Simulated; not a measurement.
**Density-of-states calculation, with input and output: Mg₇ZnCd₂Te₁₀ (part 1 of 2)**

Mg₇ZnCd₂Te₁₀ (P1, 20 atoms in the cell), computed with DFT PBE, scalar-relativistic, plane waves, PAW, no spin polarisation.

The structure was built on a prototype by a generator; it need not be a known phase. It belongs to a series of runs on one base structure; here: elements placed on the wurtzite lattice with unlike neighbours, relaxed.

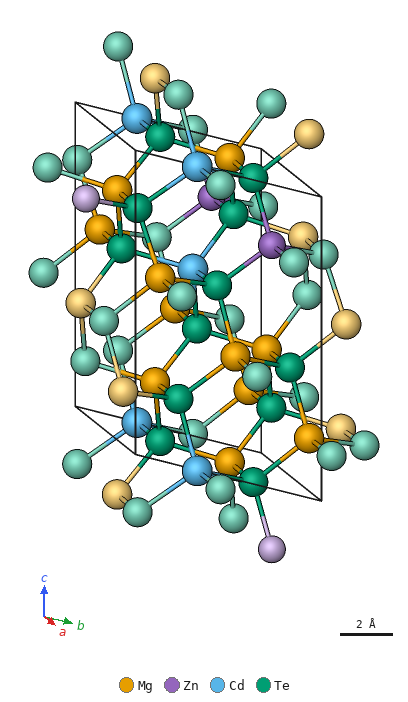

**Figure 1.** The structure as given in the input (ball-and-stick view of the cell of the calculation, seen slightly off an axis; neighbours outside the cell are drawn fainter). An atom can appear more than once, as a periodic image.

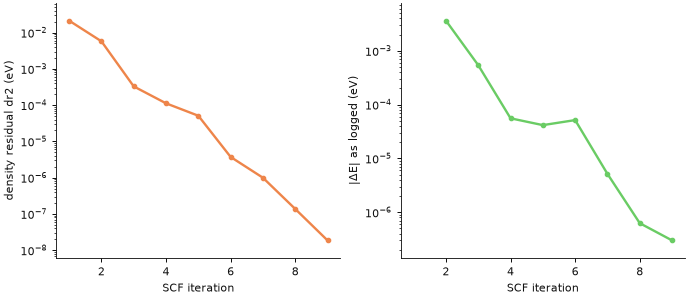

**Figure 2.** Convergence of the self-consistent field: density residual dr2 and size of the energy change against the SCF iteration. The residual falls at every step.

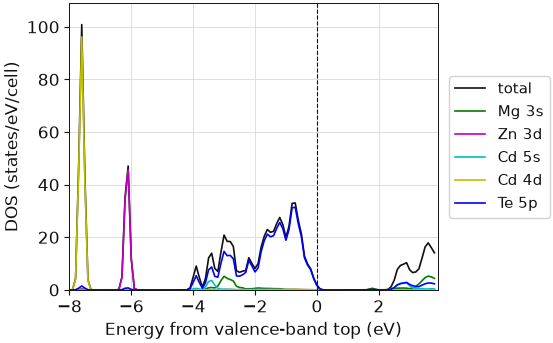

**Figure 3.** Density of states (projected on Löwdin-orthogonalised atomic shells), with energies from the valence-band top. There is a gap of 1.80 eV on the k-point mesh.

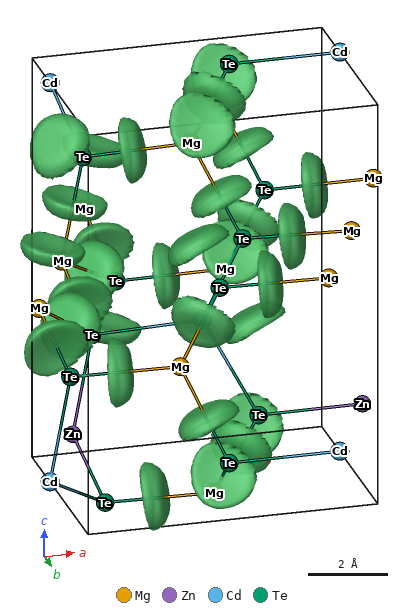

**Figure 4.** Isosurface of the ELF at 0.75 (green), seen at an oblique angle. Core shells and regions of very low density are left out. Sticks mark near contacts. The outline is the cell set on symmetry axes. Profiles from the grid: Zn–Te (2.68 Å): the ELF is about 0.65 at the midpoint. Mg–Te (2.80 Å): the ELF is about 0.85 at the midpoint. In a PAW calculation such maps are meaningful between the atoms, not at the nuclei.

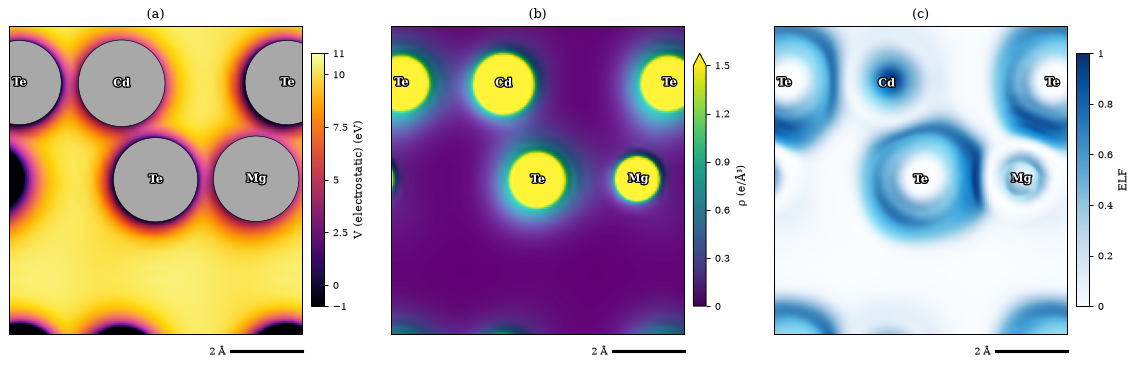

**Figure 5.** (a) electrostatic potential energy of an electron; (b) valence charge density (pseudo); (c) ELF on the (001) plane of the conventional cell. Grey discs, where drawn, cover atomic cores. The section cuts through Mg, Cd and Te sites. Mg–Te (2.82 Å): ρ is about 0.31 e/Å³ halfway; the ELF is about 0.85 at the midpoint. Cd–Te (2.86 Å): the density is about 0.32 e/Å³ at the midpoint; the ELF peaks at about 0.65 in the valence shell of Te, 1.2 Å from its nucleus, and drops to about 0.15 between the two atoms. Away from the nuclei the density in this plane falls to 0.005 e/Å³ at its lowest. The strong features right at Cd lie inside the PAW spheres (semicore, d or f shells) and say nothing about bonding. Outside the cores the potential energy rises away from the atoms and is highest about 2.7 Å from the nearest atoms; outside the discs it spans about 10 eV, and its zero is arbitrary.

The input that produced these results follows, with the program's output.

The input:
```yaml
crystal:
  lattice:
    - [-0.000683, -8.8e-05, 7.506029]
    - [-0.05674, 7.930694, -9.4e-05]
    - [-11.491246, -3.883449, 0.001101]
  atoms:
    - { symbol: Mg, position: [0.0012587589, 0.5370913938, 0.4047711358] }
    - { symbol: Mg, position: [0.0012946203, 0.1322522494, 0.6017525507] }
    - { symbol: Mg, position: [0.0021531175, 0.9325040366, 0.1968119776] }
    - { symbol: Mg, position: [0.5020027339, 0.2662576904, 0.199009647] }
    - { symbol: Mg, position: [0.5026141659, 0.8664915369, 0.3984615961] }
    - { symbol: Mg, position: [0.5002811103, 0.0630465117, 0.7992495474] }
    - { symbol: Mg, position: [0.5005558672, 0.6684814195, 0.9976082189] }
    - { symbol: Zn, position: [0.0011505444, 0.7329615694, 0.8006906103] }
    - { symbol: Cd, position: [0.0016609466, 0.3313697787, 0.997412182] }
    - { symbol: Cd, position: [0.5027918906, 0.4697393167, 0.6027203003] }
    - { symbol: Te, position: [0.3599391578, 0.73534737, 0.8012800047] }
    - { symbol: Te, position: [0.3765509627, 0.5322407866, 0.3967601959] }
    - { symbol: Te, position: [0.3765473577, 0.1272236222, 0.5984315456] }
    - { symbol: Te, position: [0.383973075, 0.3327039965, 0.9975051058] }
    - { symbol: Te, position: [0.3776257721, 0.9319048415, 0.1977744388] }
    - { symbol: Te, position: [0.885251954, 0.4758379561, 0.6104583699] }
    - { symbol: Te, position: [0.8769797602, 0.2706618635, 0.2048774915] }
    - { symbol: Te, position: [0.8779780505, 0.8697630809, 0.3996585145] }
    - { symbol: Te, position: [0.8771899151, 0.0509229175, 0.7984507297] }
    - { symbol: Te, position: [0.8778399148, 0.6728816588, 0.9927302147] }
basis:
  ecutwfc: 420
kpoints:
  mp_grid: { grid: [3, 3, 2] }
hamiltonian:
  xc: pbe
scf:
  occupations: { method: gaussian, width: 0.02 }
  n_extra_bands: 10
output:
  forces: true
  stress: true
  eigenvalues: true
  populations: true
  dos:
    method: { smearing: { sigma: 0.1, scheme: gaussian } }
    projected: true
    de: 0.02
  write_density: true
  write_potential: true
  elf: true
  volumetric_format: npy
```

Launch command:
```bash
dft run input.yaml --threads 4 --pin off --max-ram 9216MiB --backend cpu --events-out ev --progress --plain --runs-dir out
```

The program's output:
```
scf.n_extra_bands = 10 over 141 filled bands (N_el = 282.0): the run solves 151 bands
Engine: dft, aarch64-unknown-linux-gnu
Pseudopotentials: kind: paw
Pseudopotential: Mg, paw, valence charge 10, recommended cutoff 420 eV (normal), Mg.paw
Pseudopotential: Zn, paw, valence charge 12, recommended cutoff 420 eV (normal), Zn.paw
Pseudopotential: Cd, paw, valence charge 20, recommended cutoff 420 eV (normal), Cd.paw
Pseudopotential: Te, paw, valence charge 16, recommended cutoff 420 eV (normal), Te.paw
Functional definition: PBE
  parameter kappa = 0.804
  parameter beta = 0.06672455060314922
  exchange = pbe_x(kappa = kappa, mu = beta*pi^2/3)
  correlation = pbe_c(beta = beta)
Crystal: 20 atoms, lattice volume = 685.705 Å³
Basis set: ecut = 420 eV, 13415 PW (Γ), exchange–correlation on 108×108×180 points (8 copies of the dense FFT grid, shifted against one another)
Bands: 151, of which v1, the nominal top of the filled ones, is band 141 counted from 1 (140 counted from 0)
Symmetry: 1 space group operations
Space group: P1 (ITA 1), of the structure as read, at distance tolerance 8.8e-5 Å
k-points: 10 of 18 (time reversal used)
Non-local potential: Mg, projectors of the file, l = 0: 3, l = 1: 2, l = 2: 1
Non-local potential: Zn, projectors of the file, l = 0: 2, l = 1: 2, l = 2: 3, l = 3: 1
Non-local potential: Cd, projectors of the file, l = 0: 3, l = 1: 2, l = 2: 2, l = 3: 1
Non-local potential: Te, projectors of the file, l = 0: 2, l = 1: 2, l = 2: 2, l = 3: 2
PAW form: soft (Blöchl's): semilocal exchange-correlation on the pseudo side does not see the compensation charge
PAW one-centre angular grid: Mg, 110 points (default); XC on 64 Gauss nodes
PAW one-centre angular grid: Zn, 590 points (default); XC on 64 Gauss nodes
PAW one-centre angular grid: Cd, 590 points (default); XC on 64 Gauss nodes
PAW one-centre angular grid: Te, 590 points (default); XC on 64 Gauss nodes
Initial density: superposition of atomic densities (neutral atoms: chi_scale 0, normalization atom), corrected by the library's trained network
Initial wavefunctions: pseudopotential atomic-orbital guess
Functional: x = pbe(κ = 0.804, μ = 0.2195149727645171), c = pbe(β = 0.06672455060314922)
SCF iter   1: F=—  HF=-103109.150870 eV  |F-HF|=—  |Δ(HF+E_count)|=         —  Δρ=9.88e-4  dr2=2.13e-2  ethr=1.77e-3  ⟨swp⟩=6.2  Hψ=5823  notcnv=0
preconditioner: auto → Resta (q_TF=auto, 2.353 Å⁻¹)  ε∞=4.3  [insulator: Δε(μ)=1.782 eV  Ē_g=8.128 eV  σ=0.020 eV  W_gap=1.00  n_scr=150 (ndim 8)  ℏωp=14.9 eV  f_vac=0.138  D(μ)=0.00/eV (n_scr^D=0)  ε∞_Penn≈4.3]
SCF iter   2: F=—  HF=-103109.147238 eV  |F-HF|=—  |Δ(HF+E_count)|=   3.63e-3  Δρ=5.51e-4  dr2=5.74e-3  ethr=7.57e-6  ⟨swp⟩=2.0  Hψ=2986  notcnv=0  defer=44
SCF iter   3: F=—  HF=-103109.146698 eV  |F-HF|=—  |Δ(HF+E_count)|=   5.40e-4  Δρ=2.24e-4  dr2=3.28e-4  ethr=2.03e-6  ⟨swp⟩=2.0  Hψ=2071  notcnv=0  defer=44
SCF iter   4: F=—  HF=-103109.146754 eV  |F-HF|=—  |Δ(HF+E_count)|=   5.57e-5  Δρ=1.08e-4  dr2=1.12e-4  ethr=1.16e-7  ⟨swp⟩=2.0  Hψ=1926  notcnv=0  defer=44
SCF iter   5: F=—  HF=-103109.146795 eV  |F-HF|=—  |Δ(HF+E_count)|=   4.16e-5  Δρ=9.75e-5  dr2=5.09e-5  ethr=3.96e-8  ⟨swp⟩=3.0  Hψ=3105  notcnv=0  defer=44
SCF iter   6: F=—  HF=-103109.146847 eV  |F-HF|=—  |Δ(HF+E_count)|=   5.16e-5  Δρ=1.82e-5  dr2=3.72e-6  ethr=1.81e-8  ⟨swp⟩=2.0  Hψ=1987  notcnv=0  defer=44
SCF iter   7: F=—  HF=-103109.146852 eV  |F-HF|=—  |Δ(HF+E_count)|=   5.16e-6  Δρ=1.05e-5  dr2=9.94e-7  ethr=1.32e-9  ⟨swp⟩=2.0  Hψ=2856  notcnv=0  defer=44
SCF iter   8: F=—  HF=-103109.146853 eV  |F-HF|=—  |Δ(HF+E_count)|=   6.27e-7  Δρ=3.51e-6  dr2=1.37e-7  ethr=3.52e-10  ⟨swp⟩=2.0  Hψ=2786  notcnv=0  defer=44
SCF iter   9: F=-103109.146853 eV  HF=-103109.146853 eV  |F-HF|=8.73e-10  |Δ(HF+E_count)|=   3.00e-7  Δρ=1.61e-6  dr2=1.86e-8  ethr=3.55e-11  ⟨swp⟩=15.1  Hψ=12530  notcnv=0
SCF 1 converged in 9 iterations: F = -103109.146853 eV  dr2 = 1.86e-8
  greatest PAW one-centre occupation: 1.000 electrons in one spin orbital (limit 2), on the Cd atom at site 9 (counted from 0), in its partial waves of l = 0
SCF converged after 9 iterations
Free energy (F): -103109.146853 eV
Harris-Foulkes:  -103109.146853 eV  (|F-HF|=8.73e-10)
Internal energy: -103109.146853 eV  (E = F + TS)
E sigma→0 (E₀):  -103109.146853 eV
Fermi energy:    5.802167 eV
--- Per-component energies (eV) ---
  E_band       = -6651.020040
  E_kinetic    = 3472.034268
  E_local      = -38596.255713  (includes V_loc(G=0)·N_el)
  E_nonlocal   = -1747.996245
  E_hartree    = 18752.811807
  E_xc         = -1932.844266
  E_vxc        = -1793.666807  (∫ρ·V_xc dr)
  E_paw        = -58674.468665  (= ΣΔE_a)
  E_vpaw       = -5490.770516  (= ΣTr[D̂ρ^β])
  E_aug_tail   = -0.002131  (compensation charges beyond the density's cutoff)
  E_ewald      = -24382.425909
  E_smearing   = -0.000000  (= −TS)
  E_closure    = 0.000000  (closes the sum)
  Σ components = -103109.146853   (vs F -103109.146853, Δ=0.00e0)
--- Forces (eV/Å), atoms counted from 1 ---
  atom   1  Mg     0.01507975     0.00533950    -0.00012279
  atom   2  Mg     0.01047014     0.00437631    -0.00395336
  atom   3  Mg     0.01568274     0.00298930    -0.00005553
  atom   4  Mg    -0.02113723    -0.00660041    -0.00132978
  atom   5  Mg    -0.01325896    -0.01044139     0.00115372
  atom   6  Mg    -0.00735950    -0.01488022     0.00658783
  atom   7  Mg    -0.01220473     0.00421405     0.00804879
  atom   8  Zn     0.01388867     0.00857015    -0.00131369
  atom   9  Cd     0.01653277     0.02410965    -0.00147288
  atom  10  Cd    -0.01455836    -0.00053473     0.00454696
  atom  11  Te     0.02208474     0.00039547    -0.00402525
  atom  12  Te     0.00767230     0.01408066    -0.00032875
  atom  13  Te     0.01190233     0.01503702     0.00563645
  atom  14  Te     0.00860033    -0.00570017    -0.00612744
  atom  15  Te     0.01988611    -0.00816023    -0.00296857
  atom  16  Te    -0.01043151     0.00408018    -0.00732917
  atom  17  Te    -0.02116921    -0.00097482     0.00503743
  atom  18  Te    -0.01449994     0.00556674    -0.00019361
  atom  19  Te    -0.01232107    -0.00681855    -0.00127202
  atom  20  Te    -0.01486045    -0.03464973    -0.00042966
  max |Σ_I F_I| component: 8.87e-5 eV/Å
--- Stress (GPa, compression-positive) ---
       -0.045167       0.220802       0.003767
        0.220802       0.092350       0.002965
        0.003767       0.002965       0.000860
  P = ⅓ Tr σ = 0.0160 GPa (0.160 kbar)
--- Band table (eV; the first three rows and the last of 10) ---
```

The PBE single point behind this (20 atoms in its input) took 63 s (wall time) on 4 threads of Arm Neoverse V1, with a peak memory of 2.7 GiB. The host was shared, so the time is rough. The program was a development build.
